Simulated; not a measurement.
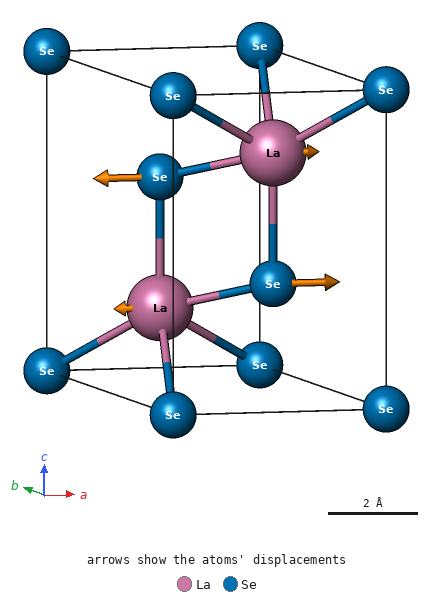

One vibrational mode of crystalline La2Se3 (a generated structure) at the zone centre. The orange arrows give the relative displacements of the atoms. A ball-and-stick model of the cell of the calculation, seen from a free direction.

Theory: DFT PBE, scalar-relativistic, plane waves, PAW. Settings: plane-wave cutoff 420 eV; k-point mesh 6 × 6 × 4; occupations fixed; no spin polarisation.

Frequencies are those without the non-analytic (LO–TO) term.

### Describe the mode and give its frequency.

This is the E_g mode (doubly degenerate; one member of the set is drawn) at 5.03 THz, the highest optical level, Raman-active by symmetry. The Se (1a) atoms stay at rest; atoms of one kind move against one another, with no net shift of any sublattice; it stretches short La–Se bonds (2.93 Å); the kinetic energy is shared as Se 77 %, La 23 %.

Time and hardware: the PBE phonon run behind this took 13 min on one thread of Arm Neoverse V2, with a peak memory of 1.6 GiB. The host was shared with other jobs. The program was a development build.
